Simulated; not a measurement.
System: NaF, space group P6_3/mmc, 4 atoms in the cell, relaxed with r2SCAN; a = 3.868 Å, c = 4.551 Å (hexagonal axes). Starting point: PBE, built-in PAW set, no spin polarisation, no spin-orbit coupling, 6×6×4 k mesh, 420 eV cutoff, fixed occupations. Many-body step: G0W0 with empty bands 176, screening cutoff 120 eV and frequency treatment contour deformation.

In PBE the smallest gap over these k points is 5.70 eV, with direct gaps of 5.70 eV at Γ, 8.45 eV at A and 9.02 eV at M.

Q: What does G0W0 give?

A: Over the k points that were corrected, the smallest gap goes from 5.70 eV in PBE (direct at Γ) to 9.66 eV in G0W0 (direct at Γ), a change of +3.96 eV (+70 %). Counted from the valence top, the lowest empty level moves by +3.96 eV at Γ, +4.15 eV at A and +4.07 eV at M; over the 21 points that were corrected the shifts run from +3.96 to +4.17 eV: a spread of 0.21 eV on a mean of 4.08 eV, so one scissor shift describes this level well. The top filled level also moves against the valence top, by −0.10 eV at A. The quasiparticle weight (renormalisation factor) lies between 0.80 and 0.90 for the top filled and first empty levels.

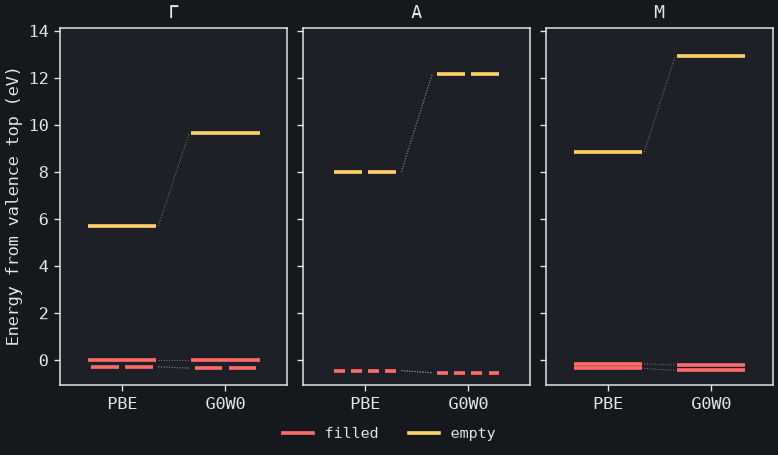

Levels at Γ, A and M in PBE and in G0W0, each set counted from its own valence top. Degenerate partners of corrected states are drawn at the same energy.

| k point | PBE direct gap (eV) | G0W0 direct gap (eV) |
| --- | --- | --- |
| Γ | 5.70 | 9.66 |
| A | 8.45 | 12.70 |
| M | 9.02 | 13.12 |

The usual form of NaF is rocksalt. Bands, cutoffs and mesh are finite, so these values aren't at the basis limit.

The run behind this (4 atoms in its input) took 7.4 min (wall time) on 2 threads (processor not recorded). Command: `dft run input.yaml --threads 2 --pin off --max-ram 2211MiB --backend cpu --events-out ev --progress --plain --runs-dir out`. The program was a development build.
